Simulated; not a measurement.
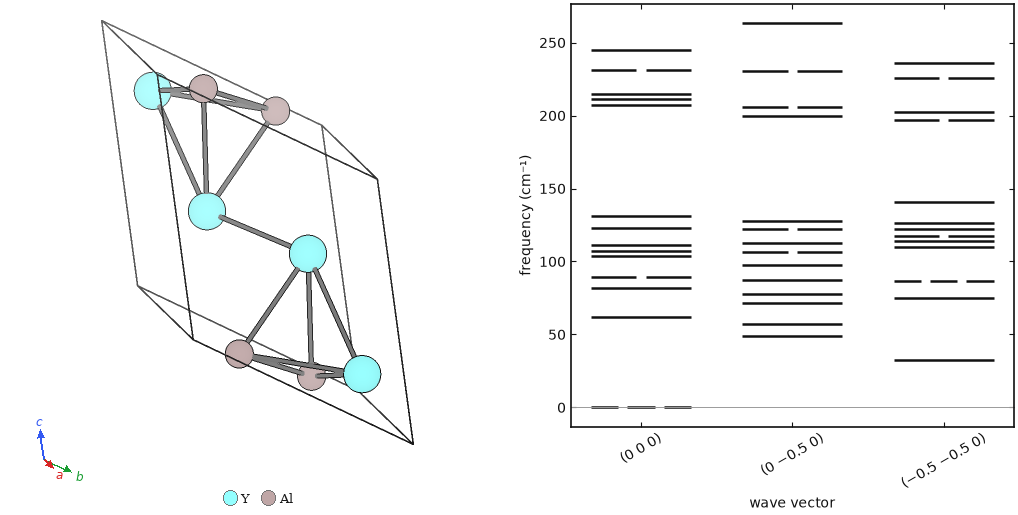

Figure. Phonon frequencies at several wave vectors (in fractions of the reciprocal vectors of the given cell) for Y₂Al, space group C2/m (No. 12) (cell built by us, not taken from a database). Imaginary frequencies are drawn as negative. The cell is drawn beside the plot.

No frequency is imaginary, so the structure is stable to these displacements at the wave vectors computed. The highest mode among the wave vectors computed lies at 263.2 cm⁻¹, at (0 −0.5 0).

How it was computed, with an electronic-structure code: harmonic phonon frequencies at the irreducible points of a q mesh with atoms at rest in the given cell, q in fractions of the reciprocal cell vectors, no long-range term at q = 0, imaginary frequencies are negative, the first points where there are many; plane waves with PAW datasets. Level: PBE, no spin polarisation.

- wave cutoff: 420 eV
- k mesh: 8×8×8
- occupations: Fermi–Dirac
- smearing width: 0.15 eV
- pressure: 0 GPa
- phonon method: linear response
- q mesh: 2×2×1

Structure:
```
CELL_PARAMETERS angstrom
5.07214 -3.18093 0.22116
5.07214 3.18093 0.22116
-4.79606 0.00000 5.00223
ATOMIC_POSITIONS crystal
Y 0.68738 0.68738 0.53193
Y 0.16370 0.16370 0.83312
Y 0.83630 0.83630 0.16688
Y 0.31262 0.31262 0.46807
Al 0.28032 0.71968 0.00000
Al 0.71968 0.28032 0.00000
```

Keep in mind: levels loosely converged; metal sensitive to the k mesh; vibrations at or below zero.

The PBE phonon run behind this took 15 min on 4 threads of Arm Neoverse V2, with a peak memory of 3.4 GiB. The command was `dft run input.yaml --threads 4 --pin off --max-ram 8192MiB --backend cpu --events-out ev --progress --plain --runs-dir out`. The host was shared, and the program was a development build.
